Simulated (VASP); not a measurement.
Ge (2 atoms in the cell), run with VASP.

INCAR
```
ENCUT = 520.000000
EDIFF = 1.00e-07
GGA = PE
PREC = Accurate
IBRION = -1
ISIF = 2
NBANDS = 21
NSW = 0
LASPH = .TRUE.
LCHARG = .FALSE.
LWAVE = .FALSE.
LREAL = .FALSE.
NELM = 74
ISMEAR = -1
SIGMA = 3.0
```

KPOINTS
```
KPOINTS created by Atomic Simulation Environment
0
Gamma
8 8 8
0 0 0
```

POSCAR
```
Ge
 1.0000000000000000
     0.0051063723000000    2.8368735120999999    2.8368735120999999
     2.8368735120999999    0.0051063723000000    2.8368735120999999
     2.8419798844000002    2.8419798844000002    0.0000000000000000
 Ge
   2
Cartesian
 -0.0000000000000000 -0.0000000000000000  0.0012634918229594
  1.4209899422000003  1.4209899422000003  1.4171732642270405
```

How does the iteration go?

Answer. The run converged; it took 19 steps. The energy change falls almost steadily, with no more than small rises or pauses. The input holds a fault (smearing far too wide). The SCF closed all the same, which doesn't make the results meaningful for the real system.

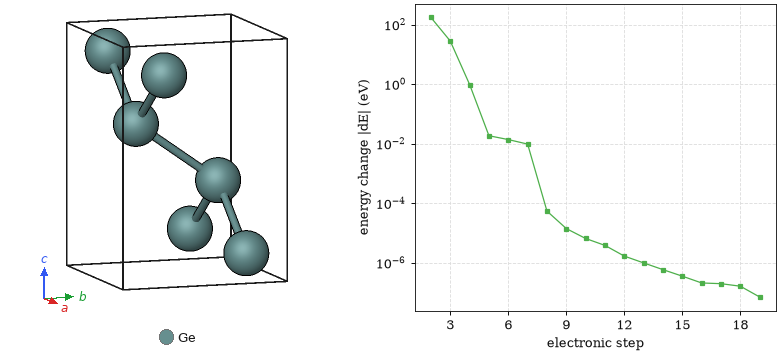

Beside the plot: the structure in its conventional cell.

Electronic steps of a calculation: energy change |dE|.

The VASP run behind this (2 atoms in its input) took 47 s (wall time) on one MPI rank of Intel Xeon 6975P-C. Launch command: `mpirun -np 1 vasp_std`. The host was shared, so the time is rough.
